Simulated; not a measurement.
System: Pd, space group Fm-3m (No. 225) (one of a set of cubic test structures, which need not be the stable phase).

Method: equation of state of a cubic crystal from periodic Kohn-Sham density functional theory without spin, third-order Birch-Murnaghan fit to the free energies; pressure corrected for the finite basis (development build). Level: HSE06.

```tsv
setting	value
structure type	fcc
atoms in cell	1
space group number	225
lattice centring	face-centred primitive
k mesh	6×6×6
occupation method	Fermi–Dirac
occupation width	0.1 eV
wave cutoff	420 eV
datasets	soft-1 PAW
density tolerance	1e-10 eV
bands	13
density cutoff ratio	4
search for lower states	default
exchange singularity	regularized
```

What does the calculation give for the energy above the lowest point and pressure against volume? The volume takes the values 14.07, 14.53, 14.98, 15.44, 15.90 Å³/atom.

A third-order Birch–Murnaghan fit gives V0 = 14.85 Å³/atom, B0 = 176 GPa and B′ = 5.9. The energy above the lowest point is 24.8 meV/atom at volume 14.07 Å³/atom and 34.4 meV/atom at 15.90 Å³/atom; the lowest computed point is at volume 14.98 Å³/atom (0.0 meV/atom). The pressure falls from 11.0 GPa at volume 14.07 Å³/atom to −9.9 GPa at 15.90 Å³/atom, and changes sign near 14.86 Å³/atom.

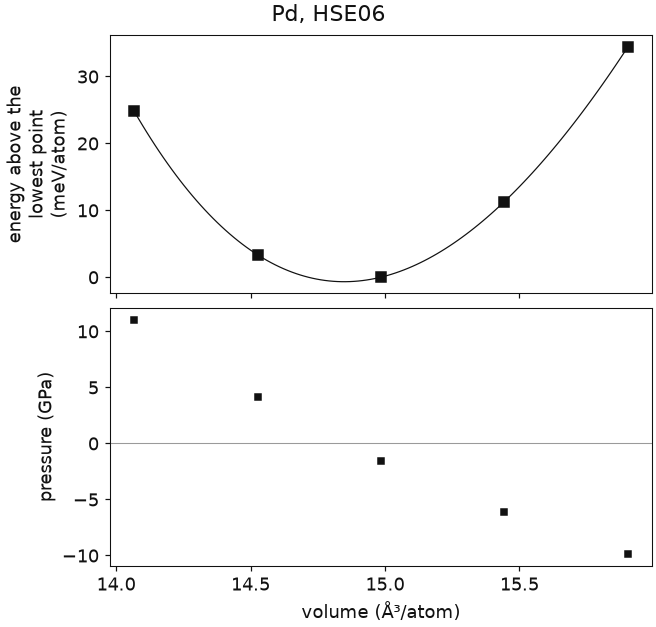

Keep in mind: coarse k-mesh, values are not converged in k; no spin polarisation, a magnetic state may lie lower.
